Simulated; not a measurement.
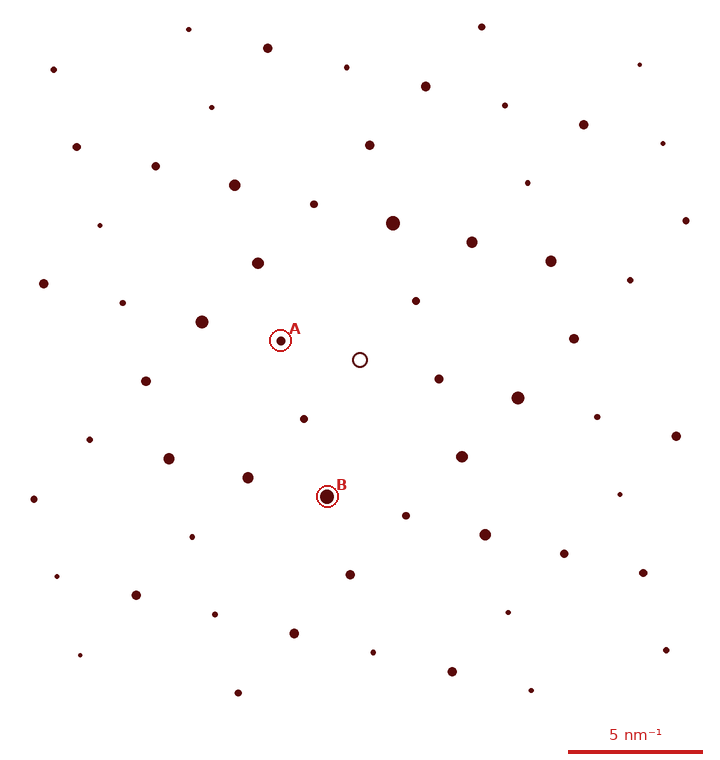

Computed electron diffraction pattern, 120 kV, single scattering only, B = 0.3 Å². Two individuals of a reflection twin are superposed (a geometric construction: whether this twin forms is not tested; the second individual is smaller and so fainter). Crystal: HfAs, space group P6_3/mmc (No. 194), a = 3.79 Å, c = 6.56 Å (hexagonal axes), zone axis [210]. Structure: coordinates from a relaxation with the program, DFT PBE, scalar-relativistic, plane waves, PAW; the starting structure was generated, so it need not be a known form of this composition.

In the first individual spot A is 0 0 -2 and spot B is -1 2 0.

Find the twin plane.

(1-2-2). The spot positions of the combined pattern are mirror-symmetric about the row through 1 -2 -2 (d = 1.641 Å), which both individuals share, while a single individual has only symmetry 2mm without that mirror line. Friedel's law adds a mirror line at right angles, along which no low-index reflection lies.

Which other reflections coincide?

Off the common row, 1 -2 2, 0 0 4, 2 -4 0 and their kin fall on spots of the second individual; about 46 % of the first individual's visible spots are shared.

Timing: the PBE cell relaxation behind this (4 atoms in its input) took 1.8 min on one thread of Intel Xeon Platinum 8259CL (Skylake/Cascade Lake), with a peak memory of 0.64 GiB. The command was `dft run input.yaml --threads 1 --pin off --max-ram 2560MiB --backend cpu --events-out ev --progress --plain --runs-dir out`. The host was shared, and the program was a development build.
